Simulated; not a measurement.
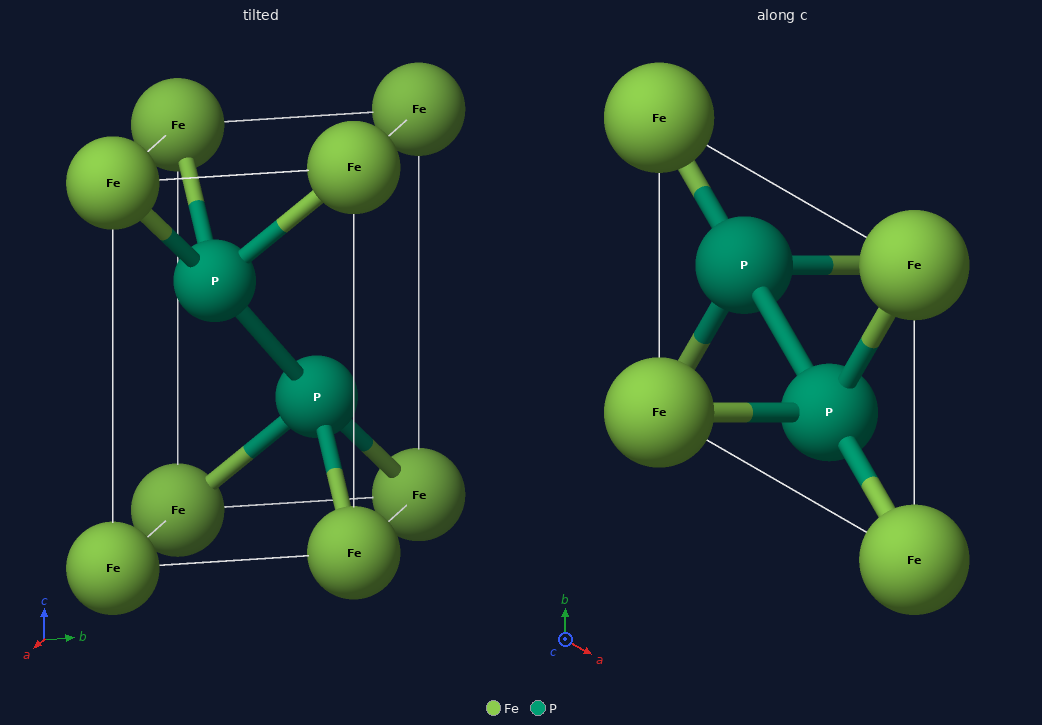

Shown here is a ball-and-stick view of the crystal, taken slightly off an axis and along the c axis. One conventional unit cell is framed, with atoms on its boundary repeated.

FeP2, space group P-3m1 (No. 164), a = 3.008 Å, b = 3.008 Å, c = 4.790 Å, α = 90.00°, β = 90.00°, γ = 120.00°. Provenance: a structure type filled with these elements by a generator (whether the compound takes this form wasn't checked). Earlier steps of the study, as a rule a relaxation of our own, may have changed the cell and positions, so they can lie some per cent off the listed ones. It was run through an electronic-structure code as a DFT input.

This one geometry was computed with an electronic-structure code (DFT, plane waves, PAW) at four levels of theory: PBE with spin-orbit coupling, r2SCAN, PBEsol and LDA.

Q: Which level gives the highest pressure at this volume, and what does that say about its equilibrium volume?

A: Highest: r2SCAN (0.8 GPa), which points to the largest equilibrium volume. Lowest, with the smallest volume: LDA (-9.9 GPa). Levels within 0.5 GPa of each other can't be told apart.

Q: How does the band gap change with the level of theory?

A: All levels give a metal.

Q: Collect the results in a table.

A:
| level | cutoff (eV) | k-mesh of the run's cell | gap (eV) | pressure (GPa) | absolute moment (μB/atom) |
| --- | --- | --- | --- | --- | --- |
| PBE with spin-orbit coupling | 420 | 12×12×8 | metal | 0.0 | 0.47 |
| r2SCAN | 500 | 12×12×8 | metal | 0.8 | 0.66 |
| PBEsol | 420 | 12×12×8 | metal | -6.1 | 0.46 |
| LDA | 420 | 12×12×8 | metal | -9.9 | 0.42 |

Gaps are taken on the k-mesh, the band path or extra points of each run.

Wall time of the runs with 3 atoms in the input: PBEsol single point, 6.8 s; LDA single point, 7.4 s; r2SCAN single point, 20 s; PBE single point with spin-orbit coupling, 1.7 min. They ran on 2 threads of Arm Neoverse V2. Launch command: `dft run input.yaml --threads 2 --pin off --max-ram 2662MiB --backend cpu --events-out ev --progress --plain --runs-dir out`. The times give a sense of scale, and aren't a controlled comparison. The hosts were shared, so the times are rough. The program was a development build.
